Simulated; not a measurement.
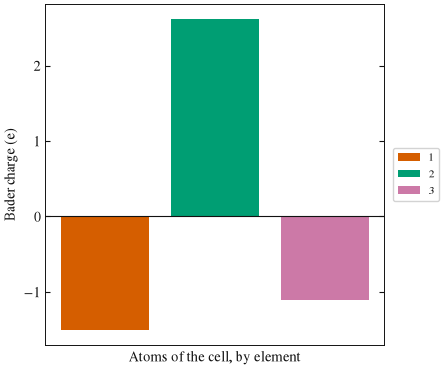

Bader charges of the atoms (positive: electrons lost).

Structure: TaNO, space group P4/mmm (No. 123), 3 atoms in the cell.

Level of theory: DFT PBE, scalar-relativistic, plane waves, PAW, no spin polarisation, 16×16×12 k mesh, 420 eV cutoff, Gaussian smearing of 0.1 eV.

**Which number is which element?**

1 is N; 2 is Ta; 3 is O. The Bader charges are Ta +2.61 e, O −1.11 e and N −1.50 e.

The structure is an invented one, so it need not be a known or stable phase. Spin-orbit coupling is left out, which matters for Ta.

Cost: the PBE single point behind this (3 atoms in its input) needed 61 s of wall time on one thread of Intel Xeon at 2.7 GHz, with a peak memory of 0.52 GiB. The host was shared with other jobs. The program was a development build.
